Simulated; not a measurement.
The input:

```
crystal:
  lattice:
    - [4.2485058885, 0.0, 0.0]
    - [-2.1242529442, 3.6793140276, 0.0]
    - [0.0, 0.0, 5.7859663273]
  atoms:
    - { symbol: Sn, position: [0.0, 0.0, 0.5] }
    - { symbol: Cl, position: [0.3333333333, 0.6666666667, 0.7581422697] }
    - { symbol: Cl, position: [0.6666666667, 0.3333333333, 0.2418577303] }
basis:
  ecutwfc: 500
kpoints:
  mp_grid: { grid: [9, 9, 6] }
  band_path:
    path:
      - [[0.0, 0.0, 0.0], [0.5, 0.0, 0.0], [0.33333333, 0.33333333, 0.0], [0.0, 0.0, 0.0], [0.0, 0.0, 0.5], [0.5, 0.0, 0.5], [0.33333333, 0.33333333, 0.5], [0.0, 0.0, 0.5]]
      - [[0.5, 0.0, 0.5], [0.5, 0.0, 0.0]]
      - [[0.33333333, 0.33333333, 0.5], [0.33333333, 0.33333333, 0.0]]
    npoints: 14
hamiltonian:
  xc: r2scan
scf:
  occupations: { method: gaussian, width: 0.02 }
  n_extra_bands: 7
output:
  forces: true
  stress: true
  eigenvalues: true
  populations: true
  dos: { projected: true, de: 0.02, nscf_kmesh: { grid: [14, 14, 9] } }
  bader: true
  write_density: true
  write_potential: true
  elf: true
  volumetric_format: npy
```

Launched with:
```bash
dft run input.yaml --threads 1 --pin off --max-ram 2048MiB --backend cpu --events-out ev --progress --plain --runs-dir out
```

Predict the main features of the band structure. The path is Γ–M–K–Γ–A–L–H–A|L–M|H–K.

The bands leave a gap. The gap along this path is 2.34 eV and indirect, from the valence-band top at H to the conduction-band bottom at A; the smallest direct gap is 2.82 eV, at A. The top valence level at H is a single band, not degenerate (spin aside). The top valence band spans 1.4 eV and the lowest conduction band 2.5 eV. The direct gaps are 4.02 eV at L, 4.05 eV at Γ and 3.82 eV at M.

The structure is an invented one, so it need not be a known or stable phase.

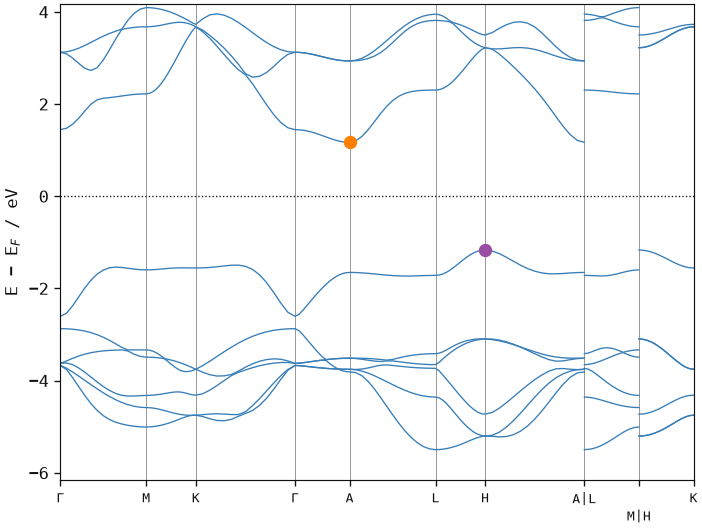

Band structure. Energies are counted from the Fermi level.

The r2SCAN single point behind this (3 atoms in its input) took 79 s of wall time on one thread of Intel Xeon Platinum 8259CL (Skylake/Cascade Lake), with a peak memory of 0.76 GiB. The host was shared, and the program was a development build.
